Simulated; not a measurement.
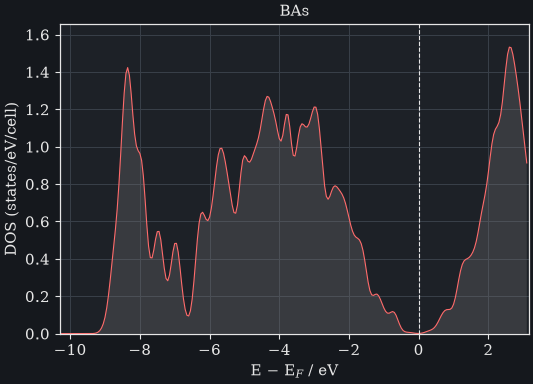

Density of states of BAs, space group I-4m2, 2 atoms in the cell, zincblende type, epitaxial (xy) strain +3.0%. Level of theory: DFT, PBE, plane waves, PAW, no spin polarisation, 10×10×10 k mesh, 420 eV cutoff. Energies are counted from the Fermi level. The curve is built from the levels of the k mesh with Gaussians 0.3 eV wide, which also blur the band edges.

There is a gap; over the k points computed it is 0.61 eV (indirect; the smallest direct gap is 2.78 eV). The upper group of valence states starts about 8.7 eV under the valence-band top (which lies at −0.3 eV on this axis), with a gap beneath it; it holds about 6 electrons a cell.

Cost: the PBE single point behind this (2 atoms in its input) took 1.5 s of wall time on 2 threads of AMD EPYC 7R13 (Zen 3), with a peak memory of 0.56 GiB. The host was shared, and the program was a development build.
